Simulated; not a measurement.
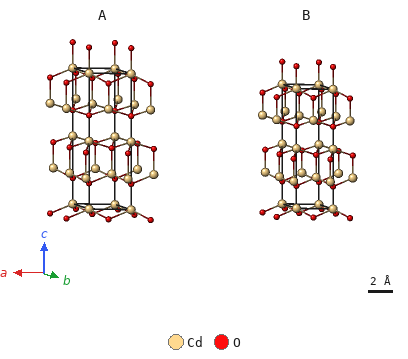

Two geometries of solid CdO (built on the 4H polytype type), drawn at one scale. One is the start of a relaxation, the other its converged end. A ball-and-stick model of the cell of the calculation, seen from a free direction.

All numbers below come from an electronic-structure code, DFT, PBE, plane waves, PAW. (plane-wave cutoff 420 eV; k-point mesh 12 × 12 × 2; occupations fermi dirac; smearing width 0.02 eV; no spin polarisation; cell and atoms relaxed; force threshold 0.005 eV/Å)

Q: Which one is relaxed?

A: Structure A is the relaxed one. The largest moves relative to the cell, 0.015 Å, are those of O atoms. By element the largest moves are O 0.015 Å, Cd 0.014 Å. Cell: a = b 3.172 → 3.645 Å (+14.9 %), c 10.360 → 11.760 Å (+13.5 %). Volume +49.9 %. Near-neighbour distances that change, for instance: Cd–O 1.943 → 2.234 Å. The space group stays P6_3mc (No. 186). Over 9 accepted moves (11 points after the start) the energy falls by 1154 meV per atom. Largest force component: 0.05 eV/Å at the start, 0.0015 eV/Å at the end. Pressure: 95.84 GPa at the start and 0.03 GPa at the end. At 2 points the geometry stayed and the basis and grid were re-selected for the new cell (energy shift of 84.5 meV per atom at most each time).

Cost: the PBE relaxation behind this (8 atoms in its input) took 38 s on 4 threads of Intel Xeon Platinum 8488C (Sapphire Rapids), with a peak memory of 0.65 GiB. Launch command: `dft run input.yaml --threads 4 --pin off --max-ram 7372MiB --backend cpu --events-out ev --progress --plain --runs-dir out`. The host was shared, and the program was a development build.
